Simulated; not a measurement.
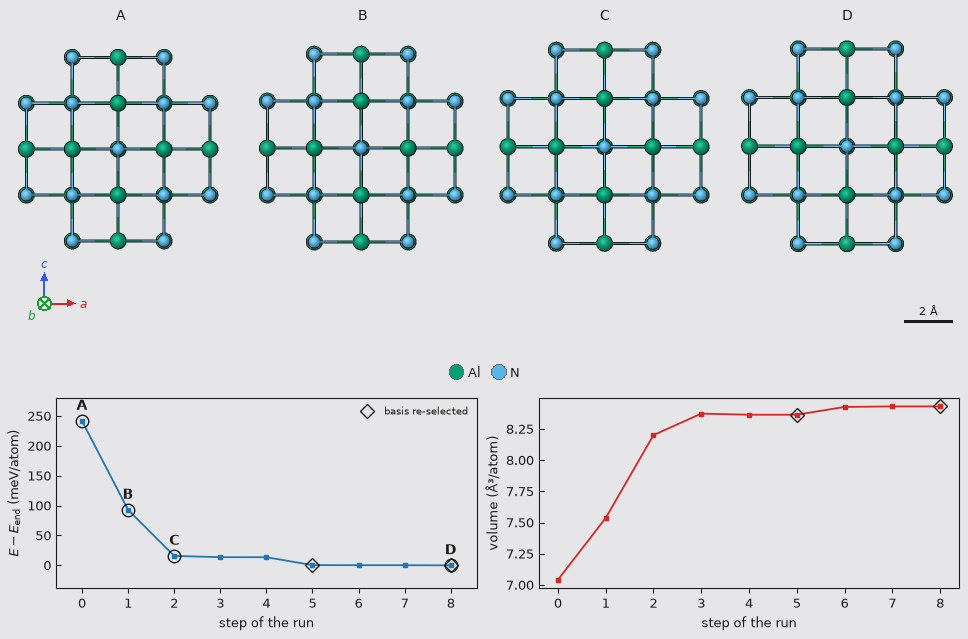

Frames of a relaxation of a crystal of AlN (built on the rocksalt type), marked on the history of the run. Style: ball-and-stick. Shown: the conventional cell (4 times the calculation's cell), along the b axis. Lengths and directions refer to the drawn axes.

These are results of DFT, PBE, plane waves, PAW, not measurements. Set-up: plane-wave cutoff 420 eV; k-point mesh 10 × 10 × 10; occupations fermi dirac; smearing width 0.02 eV; no spin polarisation; cell and atoms relaxed; force threshold 0.005 eV/Å.

**Describe the path.**

The energy falls by 242 meV per atom in 6 accepted moves (8 points after the start). All forces vanish by symmetry, so only the cell relaxes. Pressure: 64.63 GPa at the start and 0.01 GPa at the end. At 2 points the geometry stayed and the basis and grid were re-selected for the new cell (energy shift of 13.2 meV per atom at most each time). No atom moves by more than 0.005 Å relative to the cell. The volume changes by +19.7 %, with a = b = c 3.833 → 4.071 Å (+6.2 %). Among the contacts that change: Al–N 1.917 → 2.035 Å. The space group stays Fm-3m (No. 225). Energy changes below include the shifts from bases selected anew. From step 0 to 1: volume +7.0 %, energy −149 meV per atom. From step 1 to 2: volume +8.8 %, energy −77.1 meV per atom. From step 2 to 8: volume +2.8 %, energy −15.8 meV per atom.

| step | E − E(0), meV/atom | pressure, GPa | volume, Å³/atom | note |
| --- | --- | --- | --- | --- |
| 0 | 0.00 | 64.63 | 7.041 |  |
| 1 | -148.90 | 34.63 | 7.536 |  |
| 2 | -225.99 | 5.63 | 8.201 |  |
| 3 | -228.15 | -0.30 | 8.373 |  |
| 4 | -228.19 | -0.01 | 8.364 |  |
| 5 | -241.38 | 2.04 | 8.364 | same geometry, new basis |
| 6 | -241.57 | 0.13 | 8.426 |  |
| 7 | -241.56 | 0.00 | 8.431 |  |
| 8 | -241.82 | 0.01 | 8.431 | same geometry, new basis |

Timing: the PBE relaxation behind this (2 atoms in its input) took 5.1 s (wall time) on 2 threads of Arm Neoverse N1, with a peak memory of 0.26 GiB. The command was `dft run input.yaml --threads 2 --pin off --max-ram 2211MiB --backend cpu --events-out ev --progress --plain --runs-dir out`. The host was shared, and the program was a development build.
